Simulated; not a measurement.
## Electronic structure of RuF₅ in real space

Input file:

```
crystal:
  lattice:
    - [4.0279544542, 0.0, 0.0]
    - [-2.0139772271, 3.4883108826, 0.0]
    - [0.0, 0.0, 5.311368158]
  atoms:
    - { symbol: Ru, position: [0.0, 0.0, 0.0], spin: 3.7 }
    - { symbol: F, position: [0.3333333333, 0.6666666667, 0.0], spin: 0.31 }
    - { symbol: F, position: [0.6666666667, 0.3333333333, 0.0], spin: 0.31 }
    - { symbol: F, position: [0.5, 0.0, 0.5], spin: -0.27 }
    - { symbol: F, position: [0.5, 0.5, 0.5], spin: -0.27 }
    - { symbol: F, position: [0.0, 0.5, 0.5], spin: -0.27 }
basis:
  ecutwfc: 420
kpoints:
  mp_grid: { grid: [12, 12, 8] }
hamiltonian:
  xc: pbe
scf:
  occupations: { method: gaussian, width: 0.1 }
output:
  forces: true
  stress: true
  eigenvalues: true
  populations: true
  write_density: true
  write_potential: true
  elf: true
  volumetric_format: npy
magnetization:
  spin_polarized: true
relax:
  adjacent_minimum: "off"
  f_tol: 0.01
  max_steps: 80
  cell: { stress_tol: 0.05 }
```

Launched as:

```sh
dft run input.yaml --threads 1 --pin off --max-ram 2560MiB --backend cpu --events-out ev --progress --plain --runs-dir out
```

Below, planes, directions and counts refer to the conventional cell (a = 4.02 Å, b = 4.02 Å, c = 5.32 Å, α = 90.00°, β = 90.00°, γ = 120.00°).

The fields are those of the run's last geometry, not of the input's.

Space group P6/mmm; a structure generated by program, which may or may not match a known phase; the program warned that a starting moment wasn't kept; spin-polarised.

All numbers below come from DFT PBE, scalar-relativistic, plane waves, PAW.

Core electrons are frozen (PAW), and the valence fields are smoothed inside the atomic spheres.

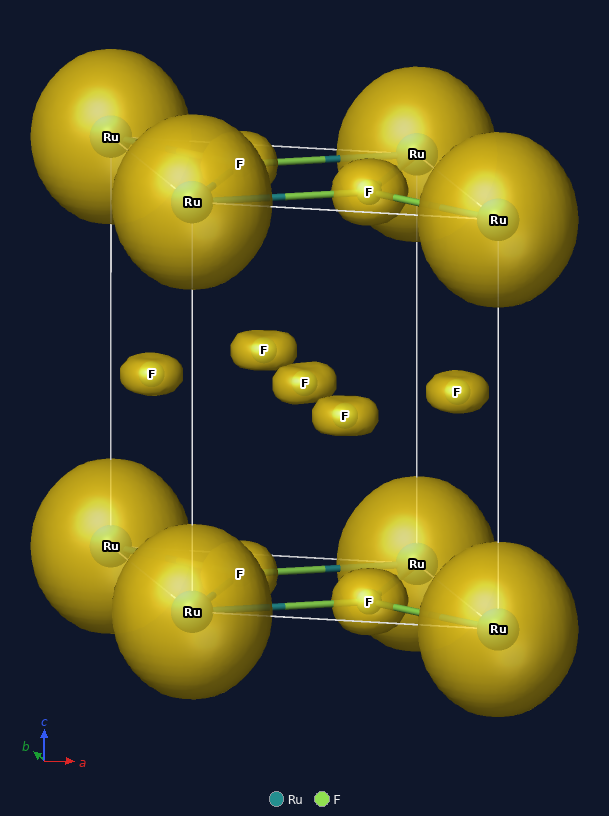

Figure 1. Isosurface of the spin density at +0.2 e/Å³ (yellow), seen slightly off an axis. Sticks mark near contacts.

Which atoms carry the moments, and with what signs?

The largest spin moments sit on Ru: +3.4 μB in one cell of 6 atoms, with smaller moments on other sites: F (up to +0.28 μB): parallel main moments, as the calculation's own cell holds one site of this kind. The cell of the calculation (6 atoms) carries 5.1 μB of net spin moment.

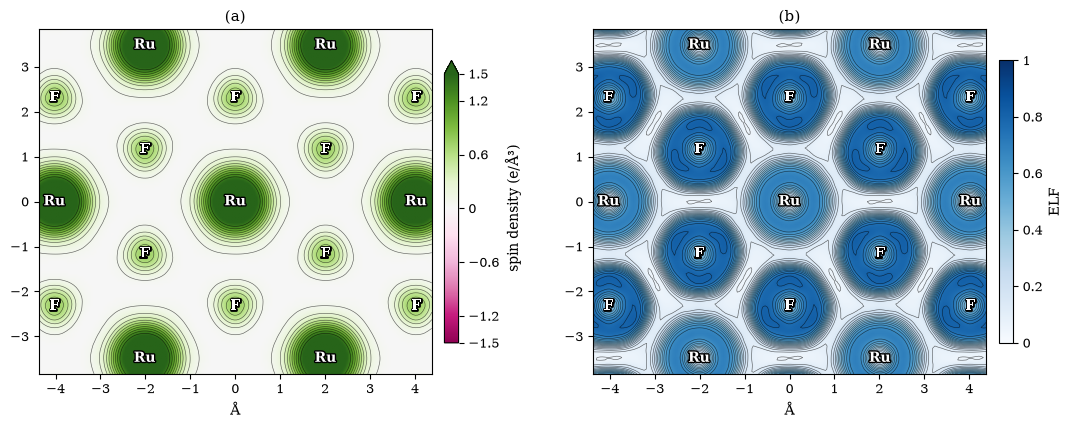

Figure 2. (a) magnetisation density (up minus down); (b) ELF on the (001) plane of the conventional cell.

Read the bonding off the picture.

- Atoms in the plane: Ru and F.
- Ru–F (2.32 Å): the ELF peaks at about 0.80 in the valence shell of F, 0.6 Å from its nucleus, and drops to about 0.10 between the two atoms (no shared electron pair shows on this line).
- The features right at Ru lie inside the PAW spheres, where the map follows smoothed inner orbitals and isn't to be read closely.

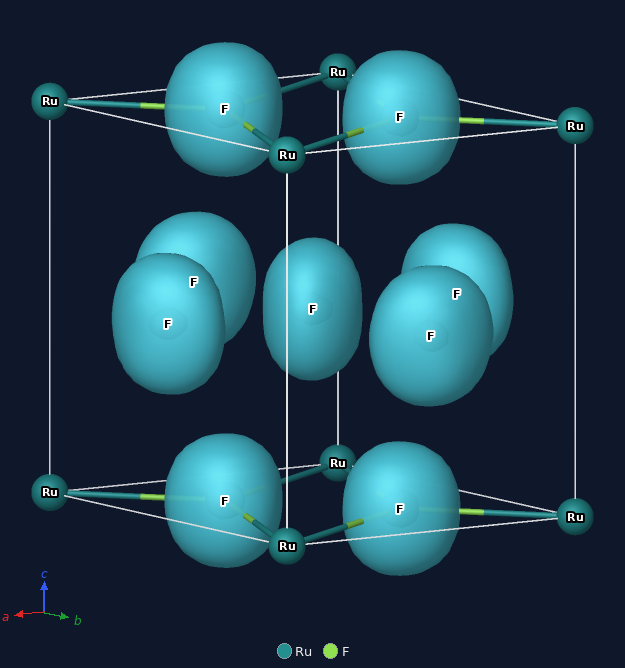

Figure 3. Isosurface of the electron localisation function at 0.65 (cyan), seen at an oblique angle. Only the valence region is drawn (cores and ρ < 0.01 e/Å³ removed). Sticks mark near contacts.

Describe the localisation domains.

The ELF exceeds this value in five regions wrapped around F (the valence shell of each), counted in one cell of 6 atoms. Any copies at cell faces, edges or corners count once.

Does the calculation make it a metal, or give it a gap?

It has no gap at the Fermi level in this calculation; for some compounds with open d or f shells that is a failure of the functional, or of the magnetic order tried, and not a property.

Run time: the PBE cell relaxation behind this (6 atoms in its input) took 3 min on one thread of Arm Neoverse V1, with a peak memory of 0.6 GiB. The host was shared, and the program was a development build.
